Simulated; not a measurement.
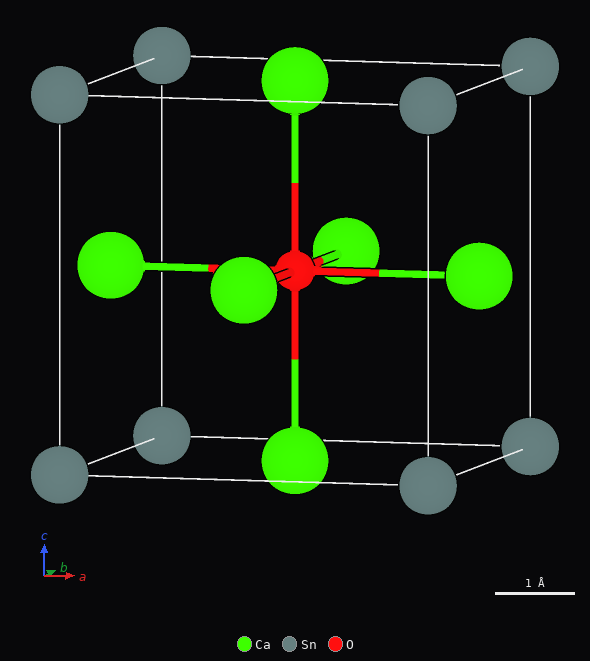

Normal modes of a crystal of Ca3SnO (a generated structure), at the zone centre. The picture is a ball-and-stick view of the cell of the calculation, seen slightly off an axis.

Computed with DFT PBE, scalar-relativistic, plane waves, PAW. Set-up: plane-wave cutoff 420 eV; k-point mesh 8 × 8 × 8; occupations fermi dirac; smearing width 0.15 eV; no spin polarisation.

The frequencies depend somewhat on the k-mesh and the smearing.

Question: List the optical modes.

Answer: The calculation's cell holds 5 atoms, so there are 12 optical modes, in 4 levels. The optical modes span 3T₁u + T₂u. No level is unstable.

| level | symmetry | frequency (cm⁻¹) | activity |
| --- | --- | --- | --- |
| 1 | T₁u | 117 | infrared-active |
| 2 | T₂u | 149 | silent |
| 3 | T₁u | 239 | infrared-active |
| 4 | T₁u | 277 | infrared-active |

In this calculation the crystal has no gap, so free carriers would screen its infrared response.

The modes drawn as arrows (one member of each degenerate set):

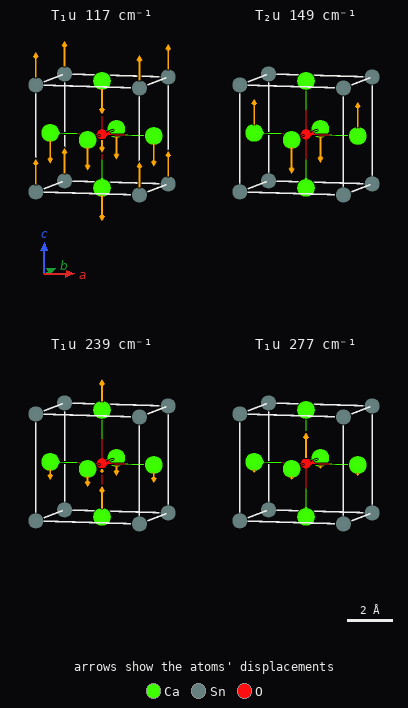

Timing: the PBE phonon run behind this took 17 min on one thread of Arm Neoverse V2, with a peak memory of 1.5 GiB. Launch command: `dft run input.yaml --threads 1 --pin off --max-ram 2560MiB --backend cpu --events-out ev --progress --plain --runs-dir out`. The host was shared with other jobs. The program was a development build.
